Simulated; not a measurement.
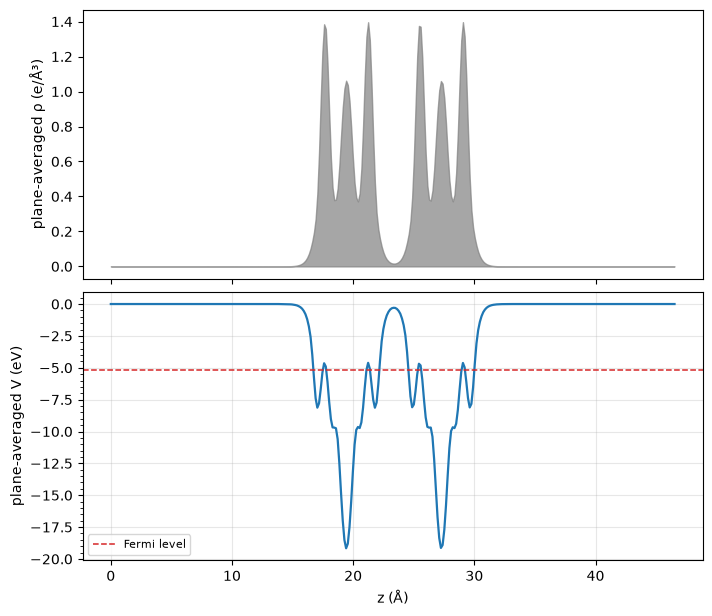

*Te$_{2}$Mo (slab). Plane average of the electrostatic potential energy of an electron and of the valence pseudo-density across the slab.*

Started from the bilayer, stacking AA prototype, which need not be the ambient phase; not relaxed (largest force 0.4 eV/Å); computed without spin polarisation.

Theory: DFT, LDA, plane waves, PAW.

The density is the valence pseudo-density of a PAW calculation; it isn't the true density close to the nuclei.

How far above the Fermi level of the calculation is the vacuum level?

Answer. 5.1 eV. The slab has a gap, so where the Fermi level lies in it, or at its edge, is a convention, and this isn't a work function in the metallic sense.

How thick is the slab, and how wide the vacuum?

Answer. The outermost nuclei are 11.4 Å apart, in 6 atomic planes; the rest of the cell's height, 35.2 Å, is vacuum.

Run time: the LDA single point behind this (6 atoms in its input) took 18 s of wall time on 4 threads of Arm Neoverse V2, with a peak memory of 0.94 GiB. The host was shared, so the time is rough. The program was a development build.
